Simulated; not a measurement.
# Zr₂Se: geometry relaxation

System: Zr₂Se (P4/mmm, 3 atoms in the cell).
Method: DFT PBE, scalar-relativistic, plane waves, PAW, no spin polarisation.

The structure was made by a generator, so it may or may not be a known phase. Figures and captions count atoms from 1; the log counts them from 0 in places.

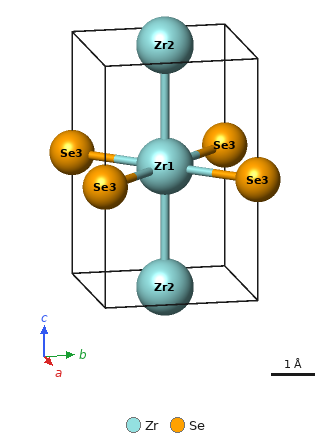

*The structure as given in the input (ball-and-stick view of the cell of the calculation, seen slightly off an axis; atoms are numbered from 1 in the order of the input).*

### The input
```yaml
crystal:
  lattice:
    - [3.6733751112, 0.0, 0.0]
    - [0.0, 3.6733751112, 0.0]
    - [0.0, 0.0, 5.8378296357]
  atoms:
    - { symbol: Zr, position: [0.5, 0.5, 0.5] }
    - { symbol: Zr, position: [0.5, 0.5, 0.0] }
    - { symbol: Se, position: [0.0, 0.0, 0.5] }
basis:
  ecutwfc: 420
kpoints:
  mp_grid: { grid: [12, 12, 8] }
hamiltonian:
  xc: pbe
scf:
  occupations: { method: gaussian, width: 0.1 }
output:
  forces: true
  stress: true
  eigenvalues: true
  write_density: true
  write_potential: true
  elf: true
  volumetric_format: npy
relax:
  adjacent_minimum: "off"
  f_tol: 0.01
  max_steps: 80
  cell: { stress_tol: 0.05 }
```

Machine: 1 thread of Intel Xeon (Granite Rapids), 96 GiB of memory available, shared host.

Run as:
```bash
dft run input.yaml --threads 1 --pin off --max-ram 2048MiB --backend cpu --events-out ev --progress --plain --runs-dir out
```

### The program's output
```
Engine: dft, x86_64-unknown-linux-gnu
Pseudopotentials: kind: paw
Pseudopotential: Zr, paw, valence charge 12, recommended cutoff 420 eV (normal), Zr.paw
Pseudopotential: Se, paw, valence charge 16, recommended cutoff 420 eV (normal), Se.paw
Functional definition: PBE
  parameter kappa = 0.804
  parameter beta = 0.06672455060314922
  exchange = pbe_x(kappa = kappa, mu = beta*pi^2/3)
  correlation = pbe_c(beta = beta)
Crystal: 3 atoms, lattice volume = 78.774 Å³
Basis set: ecut = 420 eV, 1555 PW (Γ), exchange–correlation on 50×50×80 points (8 copies of the dense FFT grid, shifted against one another)
Bands: 24, of which v1, the nominal top of the filled ones, is band 20 counted from 1 (19 counted from 0)
Symmetry: 16 space group operations
Space group: P4/mmm (ITA 123), of the structure as read, at distance tolerance 4.3e-5 Å
k-points: 140 of 1152
Non-local potential: Zr, projectors of the file, l = 0: 3, l = 1: 2, l = 2: 2, l = 3: 2
Non-local potential: Se, projectors of the file, l = 0: 2, l = 1: 2, l = 2: 3, l = 3: 1
PAW form: soft (Blöchl's): semilocal exchange-correlation on the pseudo side does not see the compensation charge
PAW one-centre angular grid: Zr, 590 points (default); XC on 64 Gauss nodes
PAW one-centre angular grid: Se, 590 points (default); XC on 64 Gauss nodes
Initial density: superposition of atomic densities (neutral atoms: chi_scale 0, normalization atom), corrected by the library's trained network
Initial wavefunctions: pseudopotential atomic-orbital guess
Functional: x = pbe(κ = 0.804, μ = 0.2195149727645171), c = pbe(β = 0.06672455060314922)
SCF iter   1: F=—  HF=-13836.134147 eV  |F-HF|=—  |Δ(HF+E_count)|=         —  Δρ=6.45e-3  dr2=4.50e-2  ethr=1.77e-3  ⟨swp⟩=4.7  Hψ=12595  notcnv=0
preconditioner: auto → Kerker (q_TF=auto, 2.437 Å⁻¹)  [metal: Δε(μ)=0.014 eV  Ē_g=5.467 eV  σ=0.100 eV  W_gap=0.08  n_scr=20 (ndim 8)  ℏωp=15.7 eV  f_vac=0.000  D(μ)=3.22/eV (n_scr^D=28)]
SCF iter   2: F=—  HF=-13836.128084 eV  |F-HF|=—  |Δ(HF+E_count)|=   6.06e-3  Δρ=3.70e-3  dr2=1.34e-2  ethr=1.12e-4  ⟨swp⟩=1.0  Hψ=4482  notcnv=0
SCF iter   3: F=—  HF=-13836.125716 eV  |F-HF|=—  |Δ(HF+E_count)|=   2.37e-3  Δρ=7.74e-4  dr2=1.13e-3  ethr=3.36e-5  ⟨swp⟩=2.0  Hψ=4255  notcnv=0
SCF iter   4: F=—  HF=-13836.125630 eV  |F-HF|=—  |Δ(HF+E_count)|=   8.58e-5  Δρ=3.67e-4  dr2=9.29e-5  ethr=2.83e-6  ⟨swp⟩=2.3  Hψ=5544  notcnv=0
SCF iter   5: F=—  HF=-13836.125594 eV  |F-HF|=—  |Δ(HF+E_count)|=   3.66e-5  Δρ=8.73e-5  dr2=9.06e-6  ethr=2.32e-7  ⟨swp⟩=2.7  Hψ=5895  notcnv=0
SCF iter   6: F=—  HF=-13836.125597 eV  |F-HF|=—  |Δ(HF+E_count)|=   3.03e-6  Δρ=2.24e-5  dr2=6.26e-7  ethr=2.26e-8  ⟨swp⟩=2.0  Hψ=4054  notcnv=0
SCF iter   7: F=-13836.125597 eV  HF=-13836.125597 eV  |F-HF|=7.89e-8  |Δ(HF+E_count)|=   1.45e-7  Δρ=8.62e-6  dr2=8.40e-8  ethr=2.50e-10  ⟨swp⟩=8.5  Hψ=24497  notcnv=0
SCF 1 converged in 7 iterations: F = -13836.125597 eV  dr2 = 8.40e-8
  Residual-converged pass: ⟨swp⟩=1.0  Hψ=3920  notcnv=0  max |occ|·‖R‖ = 7.1e-9 eV (tolerance 1.0e-8 eV)  dr2=8.40e-8  dr2_onsite=7.49e-8  max |Δocc| = 1.7e-10
  greatest PAW one-centre occupation: 1.000 electrons in one spin orbital (limit 2), on the Se atom at site 2 (counted from 0), in its partial waves of l = 2
relax step   1: F+E_penalty+E_count = -13836.12559662 eV  Δ(F+E_penalty+E_count) = +0.000e0 eV  max|allowed force component| = 3.155e-29 eV/Å  Δτ_max = 0.0000 Å  P = +0.431 GPa  Ω = 78.774 Å³  (7 SCF iters, dr2 threshold 1.00e-7 eV, accepted)
Crystal: 3 atoms, lattice volume = 79.473 Å³
Initial density: handed on by an earlier stage of this run
Initial wavefunctions: those handed on with the density
iter 1 solved again at ethr=2.56e-6 eV; its pass at ethr=3.10e-3 eV (dr2=1.02e-3 eV) is discarded
SCF iter   1: F=—  HF=-13836.126245 eV  |F-HF|=—  |Δ(HF+E_count)|=         —  Δρ=7.42e-4  dr2=9.90e-4  ethr=2.56e-6  ⟨swp⟩=2.5  Hψ=17270  notcnv=0
preconditioner: auto → Kerker (q_TF=auto, 2.433 Å⁻¹)  [metal: Δε(μ)=0.014 eV  Ē_g=5.501 eV  σ=0.100 eV  W_gap=0.08  n_scr=20 (ndim 8)  ℏωp=15.6 eV  f_vac=0.000  D(μ)=3.27/eV (n_scr^D=28)]
SCF iter   2: F=—  HF=-13836.126031 eV  |F-HF|=—  |Δ(HF+E_count)|=   2.14e-4  Δρ=3.41e-4  dr2=2.27e-4  ethr=2.48e-6  ⟨swp⟩=2.0  Hψ=3828  notcnv=0
SCF iter   3: F=—  HF=-13836.125900 eV  |F-HF|=—  |Δ(HF+E_count)|=   1.31e-4  Δρ=1.09e-4  dr2=1.49e-5  ethr=5.68e-7  ⟨swp⟩=2.0  Hψ=4332  notcnv=0
SCF iter   4: F=—  HF=-13836.125896 eV  |F-HF|=—  |Δ(HF+E_count)|=   4.09e-6  Δρ=5.22e-5  dr2=2.20e-6  ethr=3.72e-8  ⟨swp⟩=2.0  Hψ=5810  notcnv=0
SCF iter   5: F=-13836.125896 eV  HF=-13836.125896 eV  |F-HF|=1.46e-8  |Δ(HF+E_count)|=   1.30e-7  Δρ=1.29e-5  dr2=1.62e-7  ethr=7.50e-10  ⟨swp⟩=6.7  Hψ=23817  notcnv=0
SCF 2 converged in 5 iterations: F = -13836.125896 eV  dr2 = 1.62e-7
relax step   2: F+E_penalty+E_count = -13836.12589579 eV  Δ(F+E_penalty+E_count) = -2.992e-4 eV  max|allowed force component| = 9.466e-30 eV/Å  Δτ_max = 0.0000 Å  P = -0.251 GPa  Ω = 79.473 Å³  energy of the carried Pulay correction = -7.620e-5 eV  (5 SCF iters, dr2 threshold 3.00e-7 eV, accepted)
Crystal: 3 atoms, lattice volume = 79.220 Å³
iter 1 solved again at ethr=2.88e-7 eV; its pass at ethr=3.10e-3 eV (dr2=1.15e-4 eV) is discarded
SCF iter   1: F=—  HF=-13836.126253 eV  |F-HF|=—  |Δ(HF+E_count)|=         —  Δρ=2.61e-4  dr2=1.15e-4  ethr=2.88e-7  ⟨swp⟩=2.1  Hψ=16961  notcnv=0
preconditioner: auto → Kerker (q_TF=auto, 2.435 Å⁻¹)  [metal: Δε(μ)=0.015 eV  Ē_g=5.499 eV  σ=0.100 eV  W_gap=0.08  n_scr=20 (ndim 8)  ℏωp=15.6 eV  f_vac=0.000  D(μ)=3.24/eV (n_scr^D=28)]
SCF iter   2: F=—  HF=-13836.126168 eV  |F-HF|=—  |Δ(HF+E_count)|=   8.56e-5  Δρ=1.23e-4  dr2=2.62e-5  ethr=2.87e-7  ⟨swp⟩=2.0  Hψ=3800  notcnv=0
SCF iter   3: F=—  HF=-13836.126160 eV  |F-HF|=—  |Δ(HF+E_count)|=   8.02e-6  Δρ=3.47e-5  dr2=1.40e-6  ethr=6.54e-8  ⟨swp⟩=2.1  Hψ=4505  notcnv=0
SCF iter   4: F=-13836.126159 eV  HF=-13836.126159 eV  |F-HF|=6.81e-8  |Δ(HF+E_count)|=   4.61e-7  Δρ=1.64e-5  dr2=2.24e-7  ethr=6.75e-10  ⟨swp⟩=9.0  Hψ=28517  notcnv=0
SCF 3 converged in 4 iterations: F = -13836.126159 eV  dr2 = 2.24e-7
  Residual-converged pass: ⟨swp⟩=1.0  Hψ=3925  notcnv=0  max |occ|·‖R‖ = 7.1e-9 eV (tolerance 1.0e-8 eV)  dr2=2.24e-7  dr2_onsite=3.58e-8  max |Δocc| = 4.3e-11
relax step   3: F+E_penalty+E_count = -13836.12615904 eV  Δ(F+E_penalty+E_count) = -2.633e-4 eV  max|allowed force component| = 7.047e-29 eV/Å  Δτ_max = 0.0000 Å  P = +0.001 GPa  Ω = 79.220 Å³  energy of the carried Pulay correction = -4.849e-5 eV  (4 SCF iters, dr2 threshold 2.70e-7 eV, accepted)
Initial wavefunctions: pseudopotential atomic-orbital guess (no wavefunctions were taken with the density)
iter 1 solved again at ethr=1.15e-7 eV; its pass at ethr=3.10e-3 eV (dr2=4.58e-5 eV) is discarded
SCF iter   1: F=—  HF=-13836.126203 eV  |F-HF|=—  |Δ(HF+E_count)|=         —  Δρ=1.01e-4  dr2=3.87e-7  ethr=1.15e-7  ⟨swp⟩=3.0  Hψ=22521  notcnv=0
preconditioner: auto → Kerker (q_TF=auto, 2.435 Å⁻¹)  [metal: Δε(μ)=0.015 eV  Ē_g=5.502 eV  σ=0.100 eV  W_gap=0.09  n_scr=20 (ndim 8)  ℏωp=15.6 eV  f_vac=0.000  D(μ)=3.24/eV (n_scr^D=28)]
SCF iter   2: F=—  HF=-13836.126192 eV  |F-HF|=—  |Δ(HF+E_count)|=   1.06e-5  Δρ=5.15e-5  dr2=1.46e-7  ethr=9.67e-10  ⟨swp⟩=2.2  Hψ=5720  notcnv=0
SCF iter   3: F=—  HF=-13836.126207 eV  |F-HF|=—  |Δ(HF+E_count)|=   1.51e-5  Δρ=3.59e-6  dr2=1.95e-8  ethr=3.66e-10  ⟨swp⟩=1.1  Hψ=3382  notcnv=0
SCF iter   4: F=—  HF=-13836.126207 eV  |F-HF|=—  |Δ(HF+E_count)|=   9.41e-8  Δρ=4.26e-6  dr2=3.29e-9  ethr=4.88e-11  ⟨swp⟩=2.0  Hψ=5690  notcnv=0
SCF iter   5: F=—  HF=-13836.126207 eV  |F-HF|=—  |Δ(HF+E_count)|=   9.37e-8  Δρ=3.04e-7  dr2=1.34e-10  ethr=8.23e-12  ⟨swp⟩=2.0  Hψ=4332  notcnv=0
SCF iter   6: F=-13836.126207 eV  HF=-13836.126207 eV  |F-HF|=1.82e-12  |Δ(HF+E_count)|=  8.37e-11  Δρ=1.26e-7  dr2=1.77e-11  ethr=1.00e-12  ⟨swp⟩=5.0  Hψ=14979  notcnv=0
SCF 4 converged in 6 iterations: F = -13836.126207 eV  dr2 = 1.77e-11
relax step   4: F+E_penalty+E_count = -13836.12620727 eV  Δ(F+E_penalty+E_count) = -4.824e-5 eV  max|allowed force component| = 6.206e-29 eV/Å  Δτ_max = 0.0000 Å  P = +0.001 GPa  Ω = 79.220 Å³  stress off target by 2.76e-2 GPa  SCF on the basis re-selected at this cell (its energy is not comparable with the rows above)  (6 SCF iters)
```

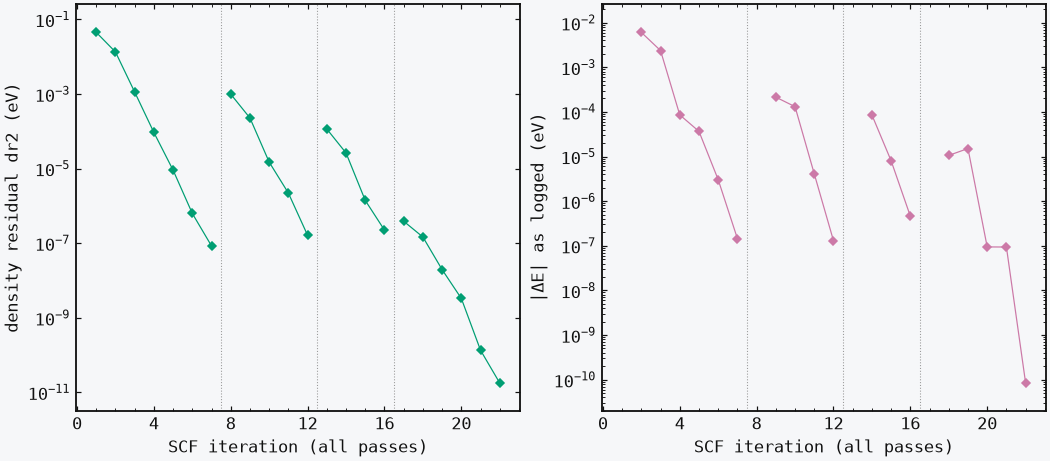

*Convergence of the self-consistent field: density residual dr2 and size of the energy change against the SCF iteration. The dotted lines part the SCF passes of the relaxation: geometry steps, rejected trials and re-solves on a re-selected basis.*

The passes take 7, 5, 4 and 6 iterations.

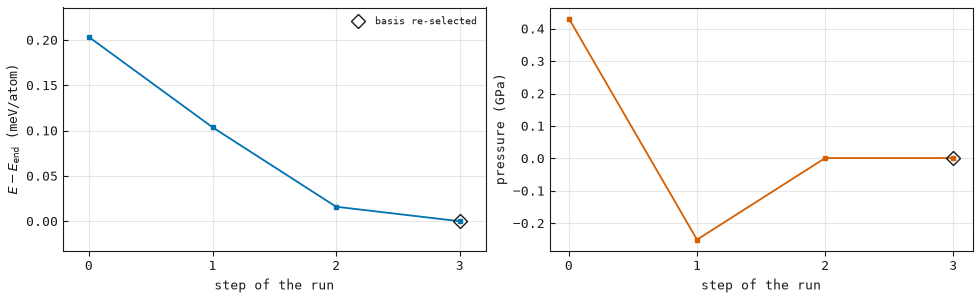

*Progress of the relaxation, step by step (the first geometry is step 0 here and step 1 in the log).*

Over 2 geometry steps the energy falls by 0.2 meV per atom. All forces vanish by symmetry, so only the cell relaxes. Pressure: 0.43 GPa at the start and 0.00 GPa at the end. No atom moves by more than 0.005 Å relative to the cell. The volume changes by +0.6 %, with a = b 3.673 → 3.681 Å (+0.2 %), c 5.838 → 5.847 Å (+0.2 %). Among the contacts that change: Zr1–Se3 2.597 → 2.603 Å, Zr1–Zr2 2.919 → 2.924 Å. The space group stays P4/mmm (No. 123). A last SCF at the same geometry on a re-selected plane-wave basis shifts the energy by next to nothing (0.0 meV per atom). (Atoms are counted from 1 in the order of the input.)

```
basis re-selected at this cell: Δ(F+E_penalty+E_count) = -4.824e-5 eV, ΔP = +0.000 GPa vs the last step (what re-selecting the basis moved, of the pressure what is left beyond the Pulay correction that the steps carried, after the strain that the cell walked since its last selection, with what the two solves' SCF thresholds leave and, on support functions, any second-order correction that the steps lacked; it is no measure of the basis error at this ecutwfc). This SCF's stress stands 2.76e-2 GPa from its target on what of the cell is left free (relax.cell.stress_tol is 5.00e-2 GPa) and its largest allowed force component is 6.21e-29 eV/Å (relax.f_tol is 1.00e-2 eV/Å): within both
SCF converged after 6 iterations
Free energy (F): -13836.126207 eV
Harris-Foulkes:  -13836.126207 eV  (|F-HF|=1.82e-12)
Internal energy: -13836.110004 eV  (E = F + TS)
E sigma→0 (E₀):  -13836.118106 eV
Entropy (-TS):   -0.016203 eV (-5.401 meV/atom)
Fermi energy:    11.014823 eV
--- Per-component energies (eV) ---
  E_band       = -635.160407
  E_kinetic    = 783.928199
  E_local      = -4434.913839  (includes V_loc(G=0)·N_el)
  E_nonlocal   = -432.899943
  E_hartree    = 1934.699360
  E_xc         = -426.108399
  E_vxc        = -478.275799  (∫ρ·V_xc dr)
  E_paw        = -7819.963544  (= ΣΔE_a)
  E_vpaw       = 57.602840  (= ΣTr[D̂ρ^β])
  E_aug_tail   = -0.000533  (compensation charges beyond the density's cutoff)
  E_ewald      = -3440.851305
  E_smearing   = -0.016203  (= −TS)
  E_closure    = 0.000000  (closes the sum)
  Σ components = -13836.126207   (vs F -13836.126207, Δ=0.00e0)
--- Forces (eV/Å), atoms counted from 1 ---
  atom   1  Zr    -0.00000000    -0.00000000     0.00000000
  atom   2  Zr    -0.00000000    -0.00000000     0.00000000
  atom   3  Se     0.00000000     0.00000000     0.00000000
  max |Σ_I F_I| component: 1.17e-28 eV/Å
--- Stress (GPa, compression-positive) ---
       -0.012212       0.000000       0.000000
        0.000000      -0.012212       0.000000
        0.000000       0.000000       0.027610
  P = ⅓ Tr σ = 0.0011 GPa (0.011 kbar)
--- Band table (eV; the first three rows and the last of 140) ---
  k-point 0: bands = ["-38.4856", "-38.0917", "-37.7979", "-37.7936", "-37.7936", "-37.7589", "-37.7376", "-16.7869", "-16.4692", "-16.4692", "-16.2517", "-16.2517", "-15.6261", "-3.7697", "6.8341", "7.6651", "8.4304", "8.4304", "8.8205", "9.6724", "10.8021", "10.9368", "10.9368", "11.5804"]
  k-point 1: bands = ["-38.4842", "-38.0932", "-37.7980", "-37.7936", "-37.7936", "-37.7589", "-37.7376", "-16.7508", "-16.4667", "-16.4667", "-16.2543", "-16.2543", "-15.6681", "-3.7673", "6.5679", "8.0774", "8.4245", "8.4245", "8.8419", "9.7714", "10.7569", "11.0350", "11.0350", "11.5854"]
  k-point 2: bands = ["-38.4807", "-38.0968", "-37.7982", "-37.7936", "-37.7936", "-37.7589", "-37.7376", "-16.6499", "-16.4604", "-16.4604", "-16.2609", "-16.2609", "-15.7833", "-3.7615", "6.2179", "8.4108", "8.4108", "8.8613", "8.8972", "10.0242", "10.6455", "11.3195", "11.3195", "11.5976"]
  k-point 139: bands = ["-38.4609", "-38.1102", "-37.8207", "-37.7938", "-37.7938", "-37.7359", "-37.7059", "-16.5601", "-16.5601", "-16.4299", "-16.4299", "-16.4009", "-15.9953", "-3.2124", "6.4539", "6.4539", "7.6369", "9.9947", "9.9947", "11.3072", "11.6537", "11.6537", "11.8934", "12.0040"]
--- Relaxed structure (3 steps of the walk, 3 accepted, 1 SCFs on fresh bases) ---
  F+E_penalty+E_count = -13836.12620727 eV   max|allowed force component| = 6.206e-29 eV/Å   (the final SCF, on the basis selected at the relaxed cell)
  cell:  # Å, volume = 79.2196 Å³
    - [3.6808497122275243, -4.1258976313041565e-35, 0.0]
    - [-4.1258976313041565e-35, 3.6808497122275243, 0.0]
    - [0.0, 0.0, 5.847042486412922]
  atoms:
    - { symbol: Zr, position: [0.5000000000000001, 0.5000000000000001, 0.5000000000000001] }
    - { symbol: Zr, position: [0.5000000000000001, 0.5000000000000001, 0.0] }
    - { symbol: Se, position: [1.0570795398425278e-36, -3.4240416981781175e-37, 0.5000000000000001] }
```

### Trajectory as extended XYZ (Å, eV, eV/Å), 4 frames, from step=1 to step=4
```
3
Lattice="3.6734 0.0000 0.0000 0.0000 3.6734 0.0000 0.0000 0.0000 5.8378" Properties=species:S:1:pos:R:3:forces:R:3 step=1 energy=-13836.12560 pressure_GPa=0.43
Zr    1.8367    1.8367    2.9189    0.0000   0.0000   0.0000
Zr    1.8367    1.8367    0.0000    0.0000   0.0000   0.0000
Se    0.0000    0.0000    2.9189    0.0000   0.0000   0.0000
3
Lattice="3.6858 0.0000 0.0000 0.0000 3.6858 0.0000 0.0000 0.0000 5.8500" Properties=species:S:1:pos:R:3:forces:R:3 step=2 energy=-13836.12590 pressure_GPa=-0.25
Zr    1.8429    1.8429    2.9250    0.0000   0.0000   0.0000
Zr    1.8429    1.8429    0.0000    0.0000   0.0000   0.0000
Se    0.0000    0.0000    2.9250    0.0000   0.0000   0.0000
3
Lattice="3.6808 0.0000 0.0000 0.0000 3.6808 0.0000 0.0000 0.0000 5.8470" Properties=species:S:1:pos:R:3:forces:R:3 step=3 energy=-13836.12616 pressure_GPa=0.00
Zr    1.8404    1.8404    2.9235    0.0000   0.0000   0.0000
Zr    1.8404    1.8404    0.0000    0.0000   0.0000   0.0000
Se    0.0000    0.0000    2.9235    0.0000   0.0000   0.0000
3
Lattice="3.6808 0.0000 0.0000 0.0000 3.6808 0.0000 0.0000 0.0000 5.8470" Properties=species:S:1:pos:R:3:forces:R:3 step=4 energy=-13836.12621 pressure_GPa=0.00
Zr    1.8404    1.8404    2.9235    0.0000   0.0000   0.0000
Zr    1.8404    1.8404    0.0000    0.0000   0.0000   0.0000
Se    0.0000    0.0000    2.9235    0.0000   0.0000   0.0000
```

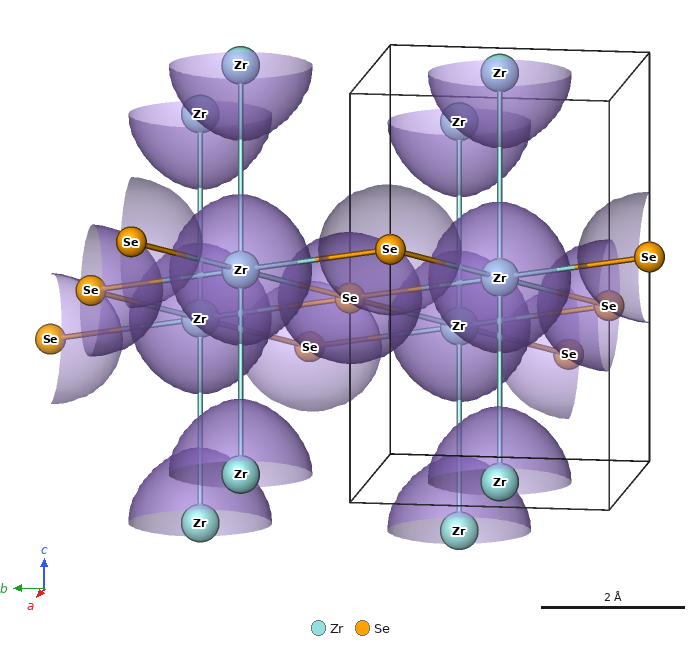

*Isosurface of the valence pseudo-density at 0.6 e/Å³ (purple), seen at an oblique angle. Sticks mark near contacts. The outline is the cell set on symmetry axes.*

At this value the density breaks into separate islands; it holds about 70 % of the electrons treated as valence (semicore included). It is pinched off along the Zr–Se (2.60 Å) and Zr–Zr (2.92 Å) contacts. On the grid the lowest density along these lines, outside the cores, is 0.39 e/Å³ (Zr–Se, 2.60 Å) and 0.31 e/Å³ (Zr–Zr, 2.92 Å). The plotted fields are those of the smooth pseudo-waves, so they aren't physical inside the PAW spheres.

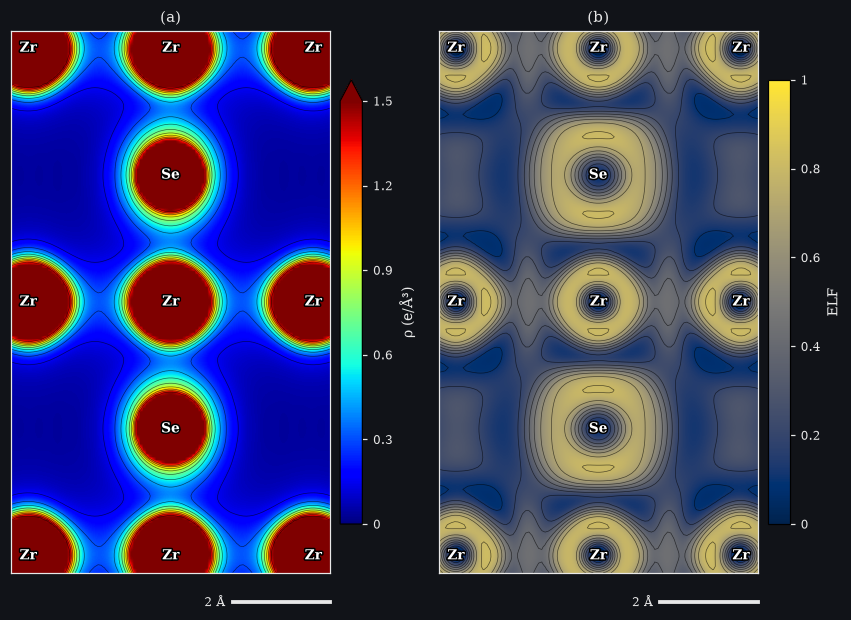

*(a) valence electron density; (b) electron localisation function on the (11̄0) plane of the conventional cell.*

Atoms in the plane: Zr and Se. Zr–Se (2.60 Å): ρ at the midpoint is about 0.4 e/Å³; the ELF is about 0.30 at the midpoint; no shared pair; the contact is polar. Zr–Zr (2.92 Å): ρ at the midpoint is about 0.31 e/Å³; the ELF is about 0.45 at the midpoint; no shared electron pair. Away from the nuclei the density in this plane falls to 0.04 e/Å³ at its lowest. The strong features right at Zr lie inside the PAW spheres (semicore, d or f shells) and say nothing about bonding.

### Key numbers

- outcome: converged
- space group (tolerance 0.01 Å): P4/mmm (123)
- electrons treated: 40
- free energy: −13836.1262 eV
- Fermi energy: 11.015 eV
- gap on the k-point mesh: none (metallic)
- pressure: 0.00 GPa
- final volume: 79.22 Å³
- largest force (length of the vector) at the end: under 0.001 eV/Å
- final cell: a = 3.681 Å, b = 3.681 Å, c = 5.847 Å, α = 90.00°, β = 90.00°, γ = 90.00°
- wall time: 29 s
- peak memory: 0.55 GiB
